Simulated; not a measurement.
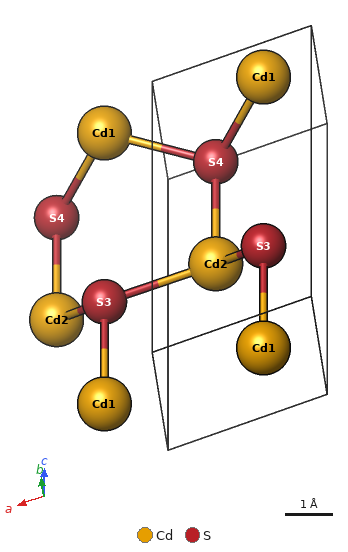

Reference structure: solid CdS (built on the wurtzite type) at its r2SCAN-relaxed geometry. The picture is a ball-and-stick view of the cell of the calculation, repeated 2 × 1 × 1 with one cell outlined, seen from a free direction.

Computed with DFT, PBE, plane waves, PAW. (plane-wave cutoff 420 eV; k-point mesh 12 × 12 × 4; occupations fermi dirac; smearing width 0.02 eV; no spin polarisation)

Change: The cell is strained by −3.0 % along c and +3.0 % across it (volume +3.0 %). The atoms and the free axis were relaxed with r2SCAN under that strain, and this is a single point on that geometry.

Input
```yaml
crystal:
  lattice:
    - [4.2895393189, 0.0, 0.0]
    - [-2.1447696595, 3.7148500207, 0.0]
    - [0.0, 0.0, 6.565903195]
  atoms:
    - { symbol: Cd, position: [0.3333333333, 0.6666666667, -0.0079844107] }
    - { symbol: Cd, position: [0.6666666667, 0.3333333333, 0.4920155893] }
    - { symbol: S, position: [0.3333333333, 0.6666666667, 0.3829844107] }
    - { symbol: S, position: [0.6666666667, 0.3333333333, 0.8829844107] }
kpoints:
  mp_grid: { grid: [12, 12, 4] }
  band_path:
    path:
      - [0.0, 0.0, 0.0]
      - [0.5, 0.0, 0.0]
      - [0.3333333333, 0.3333333333, 0.0]
      - [0.0, 0.0, 0.5]
      - [0.5, 0.0, 0.5]
      - [0.3333333333, 0.3333333333, 0.5]
    npoints: 1
hamiltonian:
  xc: pbe
scf:
  occupations: { method: fermi_dirac, width: 0.02 }
  n_extra_bands: 5
output:
  forces: true
  stress: true
  eigenvalues: true
```

**What does the calculation give for the changed structure?**

Among the bonded contacts that change: Cd–S 2.546 → 2.567 to 2.578 Å. The space group stays P6_3mc (No. 186). The energy rises by 6.7 meV per atom. The pressure goes from 1.4 to −0.3 GPa. The principal stresses (compression positive) are 1.4 GPa along c and −1.2 GPa across it. The forces stay under 0.01 eV/Å.

Drawn alike, the variant:

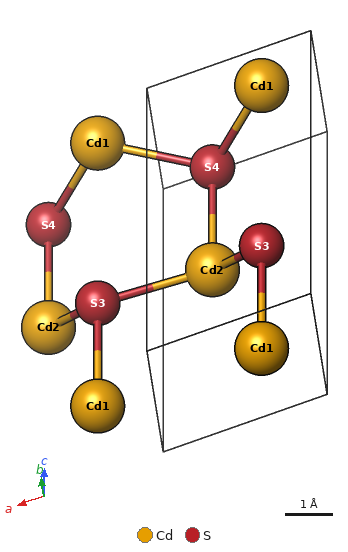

Time and hardware: of two timed runs behind this (PBE single point; inputs of 4 atoms), the shorter took 16 s of wall time and the longer 17 s, on 2 threads (processor not recorded). The program was a development build.
